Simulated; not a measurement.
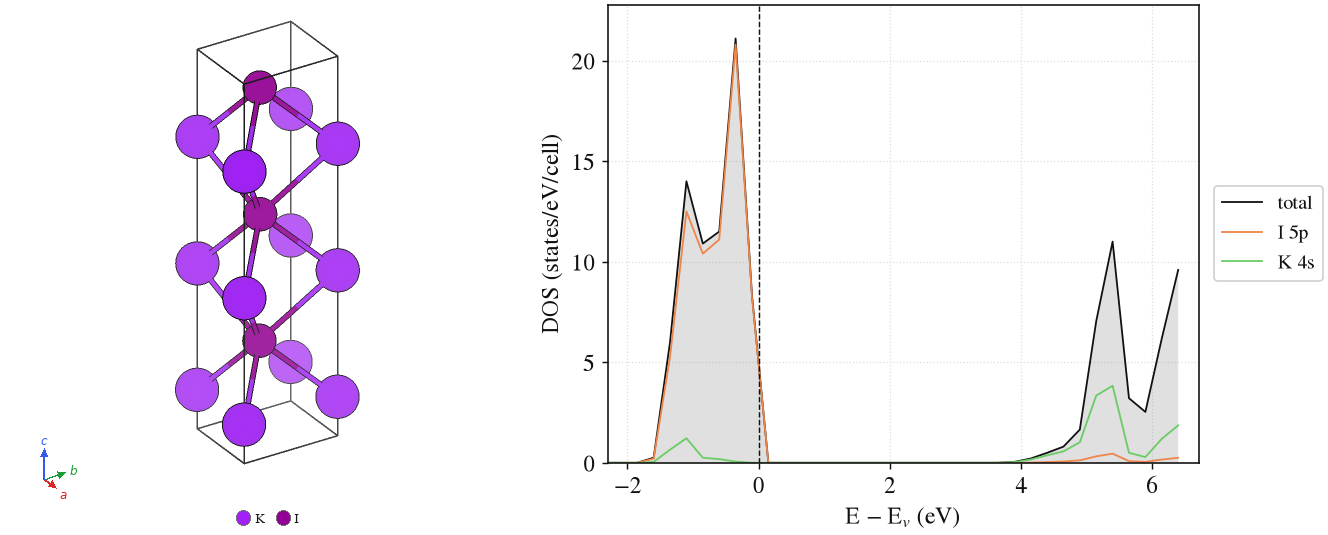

Density of states, beside the structure. Energies are counted from the top of the valence band. The partial curves are projected on Löwdin-orthogonalised atomic shells; they sum to less than the total at higher energies, where shells without a projector contribute.

This input was run:

```
crystal:
  lattice:
    - [2.414826, 4.182621, 0.0]
    - [-4.829672, 0.0, 0.0]
    - [0.0, 0.0, 13.271646]
  atoms:
    - { symbol: K, position: [0.00143, 0.99976, 0.43596] }
    - { symbol: K, position: [0.00024, 0.00167, 0.76929] }
    - { symbol: K, position: [0.99833, 0.99858, 0.10263] }
    - { symbol: I, position: [0.66982, 0.33569, 0.60215] }
    - { symbol: I, position: [0.66431, 0.33413, 0.93549] }
    - { symbol: I, position: [0.66587, 0.33018, 0.26882] }
  symmetry: { tolerance: 0.0003 }
kpoints:
  mp_grid: { grid: [6, 6, 2], shift: [0, 0, 0] }
magnetization:
  spin_polarized: false
scf:
  occupations: { method: fermi_dirac }
  lower_state_search: "off"
  max_iter: 200
hamiltonian:
  pseudopotentials: { kind: paw }
  xc: pbe
basis:
  ecutwfc: 420
  fft_grid_basis: typed
output:
  forces: true
  stress: true
  eigenvalues: true
  bader: true
  populations: true
  elf: true
  write_potential: true
  volumetric_format: npy
  dos:
    e_range: [-12, 8]
    de: 0.05
    projected: { site_lists: { I: [I], K: [K] } }
checkpoint:
  read: saved_state
```

Metal or insulator, going by the density of states?

There is a gap; over the k points computed it is 3.71 eV.

How wide is the upper valence band?

The upper group of valence states starts about 1.6 eV under the valence-band top, with a gap beneath it; it holds about 18 electrons a cell.

Which states form the top of the valence band?

By projected weight, the top eV of the valence band is I 5p almost alone.

Where is the tallest peak in the window, and which states make it?

The tallest peak in the window is at −0.4 eV; by projected weight it is I 5p almost alone.

The structure was built from a prototype or by substitution, so it need not be a known phase. Spin-orbit coupling is left out, which matters for I.

Cost: the run behind this (6 atoms in its input) needed 48 s of wall time on one thread (processor not recorded). The program was a development build.
